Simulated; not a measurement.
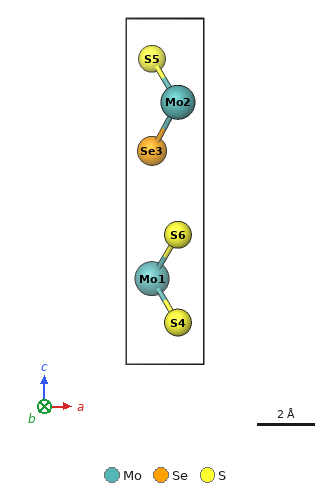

Figure 1. The starting structure (ball-and-stick view of the cell of the calculation, along the b axis; atoms are numbered from 1 in the order of the input). Near neighbours in the crystal (not all of them lie inside the picture): Mo has 6 S at 2.41 Å; Mo has 3 S at 2.40 Å and 3 Se at 2.52 Å; Se has 3 Mo at 2.52 Å; S has 3 Mo at 2.40 to 2.41 Å.

Geometry relaxation of Mo2SeS3 (part 1 of 2)

Mo2SeS3 (6 atoms in the cell), computed with DFT PBE+D3(BJ), scalar-relativistic, plane waves, PAW, no spin polarisation.

The structure was built on a prototype by a generator; it need not be a known phase. Figures and captions count atoms from 1; the log counts them from 0 in places.

## What the program printed
```
Engine: dft, x86_64-unknown-linux-gnu
Pseudopotentials: kind: paw
Pseudopotential: Mo, paw, valence charge 14, recommended cutoff 420 eV (normal), Mo.paw
Pseudopotential: Se, paw, valence charge 16, recommended cutoff 420 eV (normal), Se.paw
Pseudopotential: S, paw, valence charge 6, recommended cutoff 420 eV (normal), S.paw
Functional definition: PBE
  parameter kappa = 0.804
  parameter beta = 0.06672455060314922
  exchange = pbe_x(kappa = kappa, mu = beta*pi^2/3)
  correlation = pbe_c(beta = beta)
Crystal: 6 atoms, lattice volume = 107.312 Å³
Basis set: ecut = 420 eV, 2081 PW (Γ), exchange–correlation on 48×48×180 points (8 copies of the dense FFT grid, shifted against one another)
Bands: 38, of which v1, the nominal top of the filled ones, is band 31 counted from 1 (30 counted from 0)
Symmetry: 6 space group operations
Space group: P3m1 (ITA 156), of the structure as read, at distance tolerance 4.8e-5 Å
k-points: 69 of 576 (time reversal used)
Non-local potential: Mo, projectors of the file, l = 0: 3, l = 1: 2, l = 2: 2, l = 3: 1
Non-local potential: Se, projectors of the file, l = 0: 2, l = 1: 2, l = 2: 3, l = 3: 1
Non-local potential: S, projectors of the file, l = 0: 2, l = 1: 2, l = 2: 2
PAW form: soft (Blöchl's): semilocal exchange-correlation on the pseudo side does not see the compensation charge
PAW one-centre angular grid: Mo, 590 points (default); XC on 64 Gauss nodes
PAW one-centre angular grid: Se, 590 points (default); XC on 64 Gauss nodes
PAW one-centre angular grid: S, 110 points (default); XC on 64 Gauss nodes
Initial density: superposition of atomic densities (neutral atoms: chi_scale 0, normalization atom), corrected by the library's trained network
Initial wavefunctions: pseudopotential atomic-orbital guess
Functional: x = pbe(κ = 0.804, μ = 0.2195149727645171), c = pbe(β = 0.06672455060314922)
SCF iter   1: F=—  HF=-18094.825056 eV  |F-HF|=—  |Δ(HF+E_count)|=         —  Δρ=5.84e-3  dr2=5.35e-2  ethr=1.77e-3  ⟨swp⟩=7.4  Hψ=10942  notcnv=0
preconditioner: auto → Resta (q_TF=auto, 2.490 Å⁻¹)  ε∞=8.4  [insulator: Δε(μ)=0.699 eV  Ē_g=7.922 eV  σ=0.020 eV  W_gap=1.00  n_scr=26 (ndim 8)  ℏωp=21.5 eV  f_vac=0.016  D(μ)=0.00/eV (n_scr^D=0)  ε∞_Penn≈8.4]
SCF iter   2: F=—  HF=-18094.828697 eV  |F-HF|=—  |Δ(HF+E_count)|=   3.64e-3  Δρ=3.20e-3  dr2=6.94e-3  ethr=8.64e-5  ⟨swp⟩=2.0  Hψ=3712  notcnv=0  defer=114
SCF iter   3: F=—  HF=-18094.831307 eV  |F-HF|=—  |Δ(HF+E_count)|=   2.61e-3  Δρ=1.65e-3  dr2=2.37e-3  ethr=1.12e-5  ⟨swp⟩=2.1  Hψ=3584  notcnv=0  defer=114
SCF iter   4: F=—  HF=-18094.832138 eV  |F-HF|=—  |Δ(HF+E_count)|=   8.31e-4  Δρ=5.23e-4  dr2=9.92e-4  ethr=3.82e-6  ⟨swp⟩=2.0  Hψ=3878  notcnv=0  defer=114
SCF iter   5: F=—  HF=-18094.832001 eV  |F-HF|=—  |Δ(HF+E_count)|=   1.36e-4  Δρ=1.86e-4  dr2=8.32e-5  ethr=1.60e-6  ⟨swp⟩=2.0  Hψ=3073  notcnv=0  defer=114
SCF iter   6: F=—  HF=-18094.831966 eV  |F-HF|=—  |Δ(HF+E_count)|=   3.53e-5  Δρ=6.73e-5  dr2=1.27e-5  ethr=1.34e-7  ⟨swp⟩=2.0  Hψ=3375  notcnv=0  defer=114
SCF iter   7: F=—  HF=-18094.831965 eV  |F-HF|=—  |Δ(HF+E_count)|=   1.19e-6  Δρ=3.34e-5  dr2=2.54e-6  ethr=2.05e-8  ⟨swp⟩=2.0  Hψ=4499  notcnv=0  defer=114
SCF iter   8: F=—  HF=-18094.831965 eV  |F-HF|=—  |Δ(HF+E_count)|=   2.09e-9  Δρ=1.26e-5  dr2=1.91e-7  ethr=4.10e-9  ⟨swp⟩=2.0  Hψ=3280  notcnv=0  defer=114
SCF iter   9: F=-18094.831965 eV  HF=-18094.831965 eV  |F-HF|=6.95e-9  |Δ(HF+E_count)|=   1.11e-7  Δρ=4.36e-6  dr2=2.70e-8  ethr=1.61e-10  ⟨swp⟩=12.6  Hψ=18820  notcnv=0
SCF 1 converged in 9 iterations: F = -18094.831965 eV  dr2 = 2.70e-8
  greatest PAW one-centre occupation: 1.000 electrons in one spin orbital (limit 2), on the Se atom at site 2 (counted from 0), in its partial waves of l = 2
relax step   1: F+E_penalty+E_count = -18094.83196483 eV  Δ(F+E_penalty+E_count) = +0.000e0 eV  max|allowed force component| = 6.931e-3 eV/Å  Δτ_max = 0.0000 Å  P = -0.052 GPa  Ω = 107.312 Å³  (9 SCF iters, dr2 threshold 1.00e-7 eV, accepted)
Crystal: 6 atoms, lattice volume = 107.107 Å³
Initial density: handed on by an earlier stage of this run
Initial wavefunctions: those handed on with the density
iter 1 solved again at ethr=4.15e-6 eV; its pass at ethr=3.10e-3 eV (dr2=2.57e-3 eV) is discarded
SCF iter   1: F=—  HF=-18094.832073 eV  |F-HF|=—  |Δ(HF+E_count)|=         —  Δρ=1.53e-3  dr2=2.55e-3  ethr=4.15e-6  ⟨swp⟩=2.0  Hψ=11351  notcnv=0
preconditioner: auto → Resta (q_TF=auto, 2.491 Å⁻¹)  ε∞=8.4  [insulator: Δε(μ)=0.711 eV  Ē_g=7.914 eV  σ=0.020 eV  W_gap=1.00  n_scr=26 (ndim 8)  ℏωp=21.5 eV  f_vac=0.014  D(μ)=0.00/eV (n_scr^D=0)  ε∞_Penn≈8.4]
SCF iter   2: F=—  HF=-18094.831785 eV  |F-HF|=—  |Δ(HF+E_count)|=   2.89e-4  Δρ=7.74e-4  dr2=3.67e-4  ethr=4.12e-6  ⟨swp⟩=1.6  Hψ=2698  notcnv=0
SCF iter   3: F=—  HF=-18094.831736 eV  |F-HF|=—  |Δ(HF+E_count)|=   4.85e-5  Δρ=3.01e-4  dr2=7.57e-5  ethr=5.92e-7  ⟨swp⟩=2.8  Hψ=4589  notcnv=0
SCF iter   4: F=—  HF=-18094.831740 eV  |F-HF|=—  |Δ(HF+E_count)|=   3.44e-6  Δρ=4.96e-5  dr2=3.33e-6  ethr=1.22e-7  ⟨swp⟩=2.8  Hψ=4553  notcnv=0
SCF iter   5: F=—  HF=-18094.831740 eV  |F-HF|=—  |Δ(HF+E_count)|=   4.07e-8  Δρ=3.33e-5  dr2=3.48e-6  ethr=5.37e-9  ⟨swp⟩=2.0  Hψ=4623  notcnv=0
SCF iter   6: F=—  HF=-18094.831740 eV  |F-HF|=—  |Δ(HF+E_count)|=   2.24e-7  Δρ=9.79e-6  dr2=1.92e-7  ethr=5.37e-9  ⟨swp⟩=2.0  Hψ=3160  notcnv=0
SCF iter   7: F=—  HF=-18094.831740 eV  |F-HF|=—  |Δ(HF+E_count)|=   8.65e-8  Δρ=4.75e-6  dr2=6.91e-8  ethr=3.10e-10  ⟨swp⟩=2.0  Hψ=4623  notcnv=0
SCF iter   8: F=-18094.831740 eV  HF=-18094.831740 eV  |F-HF|=1.05e-9  |Δ(HF+E_count)|=   9.67e-9  Δρ=1.20e-6  dr2=3.19e-9  ethr=1.13e-11  ⟨swp⟩=6.3  Hψ=15999  notcnv=0
SCF 2 converged in 8 iterations: F = -18094.831740 eV  dr2 = 3.19e-9
relax step   2: F+E_penalty+E_count = -18094.83173975 eV  Δ(F+E_penalty+E_count) = +2.251e-4 eV  max|allowed force component| = 1.827e-2 eV/Å  Δτ_max = 0.0136 Å  P = +0.041 GPa  Ω = 107.107 Å³  energy of the carried Pulay correction = +2.559e-5 eV  (8 SCF iters, dr2 threshold 6.99e-9 eV, rejected (line search))
Crystal: 6 atoms, lattice volume = 107.136 Å³
iter 1 solved again at ethr=4.09e-6 eV; its pass at ethr=3.10e-3 eV (dr2=2.53e-3 eV) is discarded
SCF iter   1: F=—  HF=-18094.832319 eV  |F-HF|=—  |Δ(HF+E_count)|=         —  Δρ=1.49e-3  dr2=2.51e-3  ethr=4.09e-6  ⟨swp⟩=2.1  Hψ=11336  notcnv=0
preconditioner: auto → Resta (q_TF=auto, 2.491 Å⁻¹)  ε∞=8.4  [insulator: Δε(μ)=0.711 eV  Ē_g=7.913 eV  σ=0.020 eV  W_gap=1.00  n_scr=26 (ndim 8)  ℏωp=21.5 eV  f_vac=0.014  D(μ)=0.00/eV (n_scr^D=0)  ε∞_Penn≈8.4]
SCF iter   2: F=—  HF=-18094.832053 eV  |F-HF|=—  |Δ(HF+E_count)|=   2.66e-4  Δρ=7.44e-4  dr2=3.27e-4  ethr=4.05e-6  ⟨swp⟩=1.6  Hψ=2668  notcnv=0
SCF iter   3: F=—  HF=-18094.832012 eV  |F-HF|=—  |Δ(HF+E_count)|=   4.06e-5  Δρ=3.01e-4  dr2=6.83e-5  ethr=5.27e-7  ⟨swp⟩=2.5  Hψ=4546  notcnv=0
SCF iter   4: F=—  HF=-18094.831987 eV  |F-HF|=—  |Δ(HF+E_count)|=   2.58e-5  Δρ=3.91e-5  dr2=1.82e-6  ethr=1.10e-7  ⟨swp⟩=2.9  Hψ=4537  notcnv=0
SCF iter   5: F=—  HF=-18094.831989 eV  |F-HF|=—  |Δ(HF+E_count)|=   1.85e-6  Δρ=1.62e-5  dr2=7.43e-7  ethr=2.94e-9  ⟨swp⟩=2.0  Hψ=4623  notcnv=0
SCF iter   6: F=—  HF=-18094.831988 eV  |F-HF|=—  |Δ(HF+E_count)|=   3.91e-8  Δρ=7.50e-6  dr2=1.22e-7  ethr=1.20e-9  ⟨swp⟩=2.0  Hψ=4619  notcnv=0
SCF iter   7: F=—  HF=-18094.831989 eV  |F-HF|=—  |Δ(HF+E_count)|=   6.94e-8  Δρ=6.10e-6  dr2=1.14e-7  ethr=1.96e-10  ⟨swp⟩=2.0  Hψ=4623  notcnv=0
SCF iter   8: F=—  HF=-18094.831989 eV  |F-HF|=—  |Δ(HF+E_count)|=   1.08e-8  Δρ=1.10e-6  dr2=1.95e-9  ethr=1.84e-10  ⟨swp⟩=2.0  Hψ=4623  notcnv=0
SCF iter   9: F=—  HF=-18094.831989 eV  |F-HF|=—  |Δ(HF+E_count)|=   2.10e-9  Δρ=4.81e-7  dr2=4.57e-10  ethr=3.15e-12  ⟨swp⟩=2.0  Hψ=3736  notcnv=0
SCF iter  10: F=—  HF=-18094.831989 eV  |F-HF|=—  |Δ(HF+E_count)|=  2.51e-10  Δρ=4.40e-7  dr2=4.79e-10  ethr=1.00e-12  ⟨swp⟩=2.0  Hψ=3812  notcnv=0
SCF iter  11: F=-18094.831989 eV  HF=-18094.831989 eV  |F-HF|=3.64e-12  |Δ(HF+E_count)|=  3.64e-11  Δρ=7.18e-8  dr2=1.13e-11  ethr=1.00e-12  ⟨swp⟩=5.2  Hψ=12735  notcnv=0
SCF 3 converged in 11 iterations: F = -18094.831989 eV  dr2 = 1.13e-11
relax step   3: F+E_penalty+E_count = -18094.83198855 eV  Δ(F+E_penalty+E_count) = -2.372e-5 eV  max|allowed force component| = 6.098e-3 eV/Å  Δτ_max = 0.0021 Å  P = +0.038 GPa  Ω = 107.136 Å³  energy of the carried Pulay correction = +2.189e-5 eV  (11 SCF iters, accepted)
Crystal: 6 atoms, lattice volume = 107.224 Å³
iter 1 solved again at ethr=8.77e-8 eV; its pass at ethr=3.10e-3 eV (dr2=5.44e-5 eV) is discarded
SCF iter   1: F=—  HF=-18094.832016 eV  |F-HF|=—  |Δ(HF+E_count)|=         —  Δρ=2.01e-4  dr2=5.28e-5  ethr=8.77e-8  ⟨swp⟩=2.6  Hψ=12123  notcnv=0
preconditioner: auto → Resta (q_TF=auto, 2.490 Å⁻¹)  ε∞=8.4  [insulator: Δε(μ)=0.712 eV  Ē_g=7.912 eV  σ=0.020 eV  W_gap=1.00  n_scr=26 (ndim 8)  ℏωp=21.5 eV  f_vac=0.014  D(μ)=0.00/eV (n_scr^D=0)  ε∞_Penn≈8.4]
SCF iter   2: F=—  HF=-18094.831991 eV  |F-HF|=—  |Δ(HF+E_count)|=   2.57e-5  Δρ=9.96e-5  dr2=7.74e-6  ethr=8.52e-8  ⟨swp⟩=1.7  Hψ=2681  notcnv=0
SCF iter   3: F=—  HF=-18094.831987 eV  |F-HF|=—  |Δ(HF+E_count)|=   3.31e-6  Δρ=4.62e-5  dr2=2.27e-6  ethr=1.25e-8  ⟨swp⟩=2.1  Hψ=3018  notcnv=0
SCF iter   4: F=—  HF=-18094.831989 eV  |F-HF|=—  |Δ(HF+E_count)|=   1.51e-6  Δρ=1.29e-5  dr2=5.19e-7  ethr=3.65e-9  ⟨swp⟩=2.0  Hψ=3509  notcnv=0
SCF iter   5: F=—  HF=-18094.831989 eV  |F-HF|=—  |Δ(HF+E_count)|=   3.79e-8  Δρ=6.03e-6  dr2=8.30e-8  ethr=8.36e-10  ⟨swp⟩=2.3  Hψ=4251  notcnv=0
SCF iter   6: F=—  HF=-18094.831989 eV  |F-HF|=—  |Δ(HF+E_count)|=   8.43e-9  Δρ=1.82e-6  dr2=7.61e-9  ethr=1.34e-10  ⟨swp⟩=2.0  Hψ=3570  notcnv=0
SCF iter   7: F=—  HF=-18094.831989 eV  |F-HF|=—  |Δ(HF+E_count)|=   2.39e-9  Δρ=1.16e-6  dr2=3.64e-9  ethr=3.75e-12  ⟨swp⟩=7.5  Hψ=14179  notcnv=0
SCF iter   8: F=-18094.831989 eV  HF=-18094.831989 eV  |F-HF|=9.09e-11  |Δ(HF+E_count)|=  7.28e-12  Δρ=3.19e-7  dr2=2.19e-10  ethr=3.75e-12  ⟨swp⟩=7.0  Hψ=13295  notcnv=0
SCF 4 converged in 8 iterations: F = -18094.831989 eV  dr2 = 2.19e-10
relax step   4: F+E_penalty+E_count = -18094.83198892 eV  Δ(F+E_penalty+E_count) = -3.751e-7 eV  max|allowed force component| = 9.287e-3 eV/Å  Δτ_max = 0.0028 Å  P = +0.019 GPa  Ω = 107.224 Å³  energy of the carried Pulay correction = +1.090e-5 eV  (8 SCF iters, dr2 threshold 2.32e-9 eV, accepted)
Crystal: 6 atoms, lattice volume = 107.223 Å³
iter 1 solved again at ethr=1.49e-9 eV; its pass at ethr=3.10e-3 eV (dr2=9.23e-7 eV) is discarded
SCF iter   1: F=—  HF=-18094.832016 eV  |F-HF|=—  |Δ(HF+E_count)|=         —  Δρ=2.98e-5  dr2=9.01e-7  ethr=1.49e-9  ⟨swp⟩=2.2  Hψ=11259  notcnv=0
preconditioner: auto → Resta (q_TF=auto, 2.490 Å⁻¹)  ε∞=8.4  [insulator: Δε(μ)=0.711 eV  Ē_g=7.911 eV  σ=0.020 eV  W_gap=1.00  n_scr=26 (ndim 8)  ℏωp=21.5 eV  f_vac=0.014  D(μ)=0.00/eV (n_scr^D=0)  ε∞_Penn≈8.4]
SCF iter   2: F=—  HF=-18094.831993 eV  |F-HF|=—  |Δ(HF+E_count)|=   2.24e-5  Δρ=1.53e-5  dr2=3.05e-7  ethr=1.45e-9  ⟨swp⟩=2.0  Hψ=2882  notcnv=0
SCF iter   3: F=—  HF=-18094.831993 eV  |F-HF|=—  |Δ(HF+E_count)|=   4.99e-8  Δρ=7.69e-6  dr2=1.04e-7  ethr=4.92e-10  ⟨swp⟩=2.1  Hψ=3236  notcnv=0
SCF iter   4: F=—  HF=-18094.831993 eV  |F-HF|=—  |Δ(HF+E_count)|=   2.18e-8  Δρ=1.70e-6  dr2=1.33e-8  ethr=1.67e-10  ⟨swp⟩=2.0  Hψ=3454  notcnv=0
SCF iter   5: F=-18094.831993 eV  HF=-18094.831993 eV  |F-HF|=2.93e-9  |Δ(HF+E_count)|=   2.08e-9  Δρ=8.89e-7  dr2=3.48e-9  ethr=8.69e-12  ⟨swp⟩=7.2  Hψ=13856  notcnv=0
SCF 5 converged in 5 iterations: F = -18094.831993 eV  dr2 = 3.48e-9
relax step   5: F+E_penalty+E_count = -18094.83199340 eV  Δ(F+E_penalty+E_count) = -4.482e-6 eV  max|allowed force component| = 1.227e-4 eV/Å  Δτ_max = 0.0006 Å  P = +0.000 GPa  Ω = 107.223 Å³  energy of the carried Pulay correction = +1.111e-5 eV  (5 SCF iters, dr2 threshold 5.39e-9 eV, accepted)
Initial wavefunctions: pseudopotential atomic-orbital guess (no wavefunctions were taken with the density)
iter 1 solved again at ethr=1.26e-7 eV; its pass at ethr=3.10e-3 eV (dr2=7.79e-5 eV) is discarded
SCF iter   1: F=—  HF=-18094.832005 eV  |F-HF|=—  |Δ(HF+E_count)|=         —  Δρ=1.58e-6  dr2=4.50e-9  ethr=1.26e-7  ⟨swp⟩=3.4  Hψ=18205  notcnv=0
eigensolver tolerance schedule: the retry pair's looser diagonalisation over-reported the residual by 17297.31 of it (diagonalisation noise at 2.34 of the residual, at the tolerance the schedule requests for it); recorded, not acted on — ethr = c·dr2/N_el stays at c = 1.0e-1
SCF iter   2: F=—  HF=-18094.831983 eV  |F-HF|=—  |Δ(HF+E_count)|=   2.20e-5  Δρ=9.33e-7  dr2=1.40e-9  ethr=7.26e-12  ⟨swp⟩=3.5  Hψ=6091  notcnv=0
SCF iter   3: F=—  HF=-18094.831983 eV  |F-HF|=—  |Δ(HF+E_count)|=  8.73e-11  Δρ=5.78e-7  dr2=5.06e-10  ethr=2.26e-12  ⟨swp⟩=1.0  Hψ=2622  notcnv=0
SCF iter   4: F=—  HF=-18094.831983 eV  |F-HF|=—  |Δ(HF+E_count)|=  2.18e-11  Δρ=3.00e-7  dr2=2.72e-10  ethr=1.00e-12  ⟨swp⟩=2.0  Hψ=3557  notcnv=0
SCF iter   5: F=-18094.831983 eV  HF=-18094.831983 eV  |F-HF|=1.46e-11  |Δ(HF+E_count)|=  2.91e-11  Δρ=1.52e-7  dr2=2.63e-11  ethr=1.00e-12  ⟨swp⟩=5.0  Hψ=12356  notcnv=0
SCF 6 converged in 5 iterations: F = -18094.831983 eV  dr2 = 2.63e-11
relax step   6: F+E_penalty+E_count = -18094.83198292 eV  Δ(F+E_penalty+E_count) = +1.048e-5 eV  max|allowed force component| = 1.406e-4 eV/Å  Δτ_max = 0.0000 Å  P = +0.000 GPa  Ω = 107.223 Å³  stress off target by 1.47e-3 GPa  SCF on the basis re-selected at this cell (its energy is not comparable with the rows above)  (5 SCF iters)
```

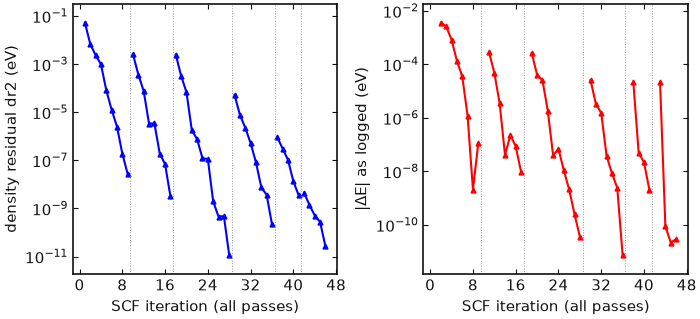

Figure 2. Convergence of the self-consistent field: density residual dr2 and size of the energy change against the SCF iteration. The dotted lines part the SCF passes of the relaxation: geometry steps, rejected trials and re-solves on a re-selected basis. The 6 passes take 5 to 11 iterations each, 46 in all.

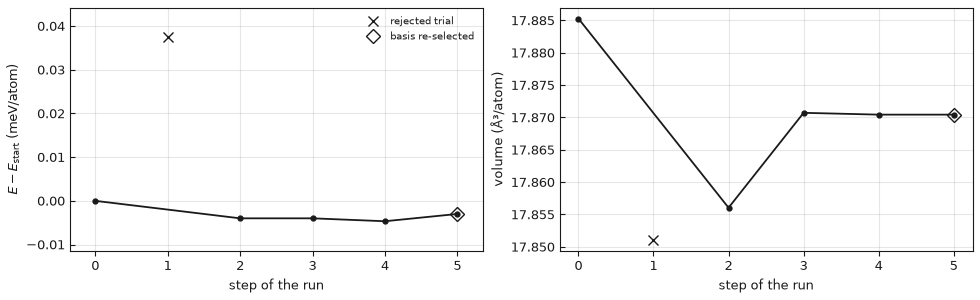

Figure 3. Progress of the relaxation, step by step (the first geometry is step 0 here and step 1 in the log). The energy falls by next to nothing (0.0 meV per atom) in 4 geometry steps. The largest force component goes from 0.0069 to 0.00014 eV/Å. The pressure goes from −0.05 to 0.00 GPa. The line search rejected the trial step at point 1 (counted from 0) and went back. The atoms keep their places relative to the cell (all moves are under 0.005 Å). Cell: a = b stay at 3.180 Å, c 12.250 → 12.244 Å (−0.1 %). Volume −0.1 %. The space group stays P3m1 (No. 156). A last SCF at the same geometry on a re-selected plane-wave basis shifts the energy by +0.0 meV per atom. (Atoms are counted from 1 in the order of the input.)

Run time: the PBE+D3(BJ) cell relaxation behind this (6 atoms in its input) needed 59 s of wall time on 2 threads of Intel Xeon Platinum 8488C (Sapphire Rapids), with a peak memory of 0.58 GiB. Command: `dft run input.yaml --threads 2 --pin off --max-ram 5120MiB --backend cpu --events-out ev --progress --plain --runs-dir out`. The host was shared, and the program was a development build.
